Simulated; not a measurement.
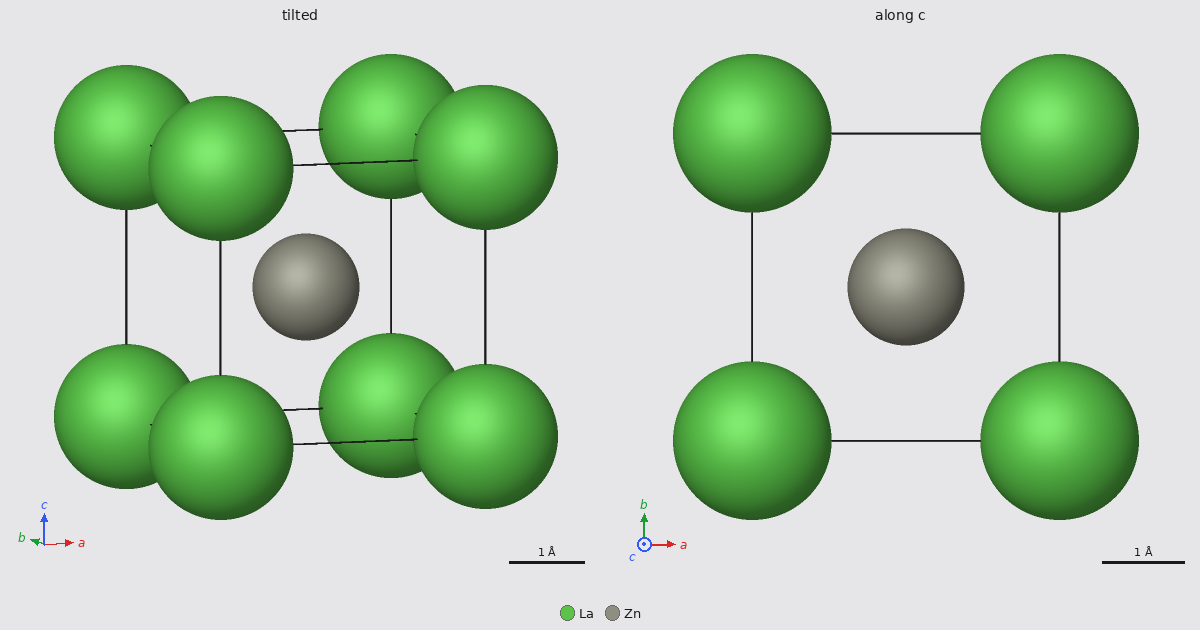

The image is a spheres-only drawing of a crystal, viewed slightly off an axis and along the c axis. The edges of the conventional unit cell are marked.

LaZn, caesium chloride (CsCl, B2) type, space group Pm-3m (No. 221), a = 3.762 Å, b = 3.762 Å, c = 3.762 Å, α = 90.00°, β = 90.00°, γ = 90.00°. Provenance: a structure type known for this compound. Earlier steps of the study, as a rule a relaxation of our own, may have changed the cell and positions, so they can lie some per cent off the listed ones. It went into a calculation with the program.

This one geometry was computed with an electronic-structure code (DFT, plane waves, PAW) at five levels of theory: r2SCAN, PBEsol, PBE with spin-orbit coupling, PBE and LDA.

Which level gives the highest pressure at this volume, and what does that say about its equilibrium volume?

Answer. Highest: r2SCAN (-0.3 GPa), PBE with spin-orbit coupling (0.0 GPa) and PBE (0.0 GPa), which points to the largest equilibrium volume. Lowest, with the smallest volume: LDA (-4.6 GPa). Levels within 0.5 GPa of each other can't be told apart.

How does the band gap change with the level of theory?

Answer. All levels give a metal.

Collect the results in a table.

Answer.
| level | cutoff (eV) | k-mesh of the run's cell | gap (eV) | pressure (GPa) |
| --- | --- | --- | --- | --- |
| r2SCAN | 500 | 10×10×10 | metal | -0.3 |
| PBEsol | 420 | 10×10×10 | metal | -2.8 |
| PBE with spin-orbit coupling | 420 | 10×10×10 | metal | 0.0 |
| PBE | 420 | 10×10×10 | metal | 0.0 |
| LDA | 420 | 10×10×10 | metal | -4.6 |

Gaps are taken on the k-mesh, the band path or extra points of each run.

Wall times with 2 atoms in the input: PBE single point, 1.9 s; PBEsol single point, 2.3 s; LDA single point, 2.3 s; r2SCAN single point, 6.3 s; PBE single point with spin-orbit coupling, 20 s. They ran on 2 threads of Arm Neoverse V1. Launch command: `dft run input.yaml --threads 2 --pin off --max-ram 2662MiB --backend cpu --events-out ev --progress --plain --runs-dir out`. The times give a sense of scale, and aren't a controlled comparison. The hosts were shared, and the program was a development build.
